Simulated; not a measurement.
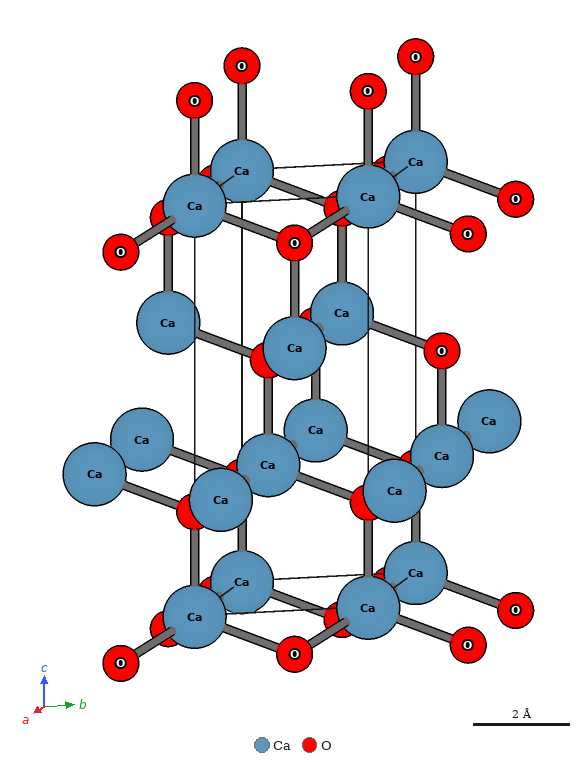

This ball-and-stick model is shown slightly off an axis. The edges of the conventional unit cell are marked. The first bonded neighbours in the surrounding cells are also shown.

CaO, space group R3m (No. 160), a = 3.778 Å, b = 3.778 Å, c = 8.829 Å, α = 90.00°, β = 90.00°, γ = 120.00°. The model was built from a structure type filled with these elements by a generator (whether the compound takes this form wasn't checked). The cell was then strained or its atoms displaced on purpose. It was run through an electronic-structure code as a DFT input.

This one geometry was computed with an electronic-structure code (DFT, plane waves, PAW) at three levels of theory: HSE06, PBE and r2SCAN. It was relaxed with r2SCAN and then strained.

How does the band gap change with the level of theory?

Answer. PBE: a gap of 3.21 eV, indirect; r2SCAN: a gap of 3.63 eV, indirect; HSE06: a gap of 4.59 eV, indirect.

Collect the results in a table.

Answer.
| level | cutoff (eV) | k-mesh of the run's cell | gap (eV) | pressure (GPa) |
| --- | --- | --- | --- | --- |
| HSE06 | 420 | 6×6×6 | 4.59 | -2.1 |
| PBE | 420 | 8×8×8 | 3.21 | -0.8 |
| r2SCAN | 500 | 8×8×8 | 3.63 | -2.2 |

Gaps are taken on the k-mesh, the band path or extra points of each run.

Wall times with 2 atoms in the input: PBE single point, 1.2 s; r2SCAN single point, 2.6 s; HSE06 single point, 18 s. They ran on 4 threads (processor not recorded). The times give a sense of scale, and aren't a controlled comparison. The program was a development build.
